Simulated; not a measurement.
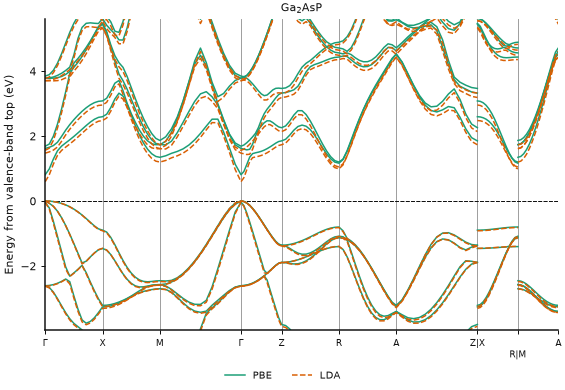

Band structures of Ga$_{2}$AsP, space group P-4m2, 4 atoms in the cell, by two methods on the same cell. Each is counted from its own valence-band top.

What changes from one method to the other?

Answer. PBE gives a gap of 0.81 eV along the path and LDA gives a gap of 0.59 eV along the path. Over the top 3 filled bands the two differ by 0.02 eV on average.

Settings. PBE: DFT PBE, scalar-relativistic, plane waves, PAW, no spin polarisation, 8×8×6 k mesh, 420 eV cutoff, Gaussian smearing of 0.02 eV. LDA: DFT LDA, scalar-relativistic, plane waves, PAW, no spin polarisation, 8×8×6 k mesh, 420 eV cutoff, Gaussian smearing of 0.02 eV.

The structure is an invented one, so it need not be a known or stable phase.

Of two timed runs behind this (inputs of 4 atoms), the shorter needed 2.2 min of wall time and the longer 3.2 min, on one thread of AMD EPYC 7R43 (Zen 3). The hosts were shared, so the times are rough. The program was a development build.
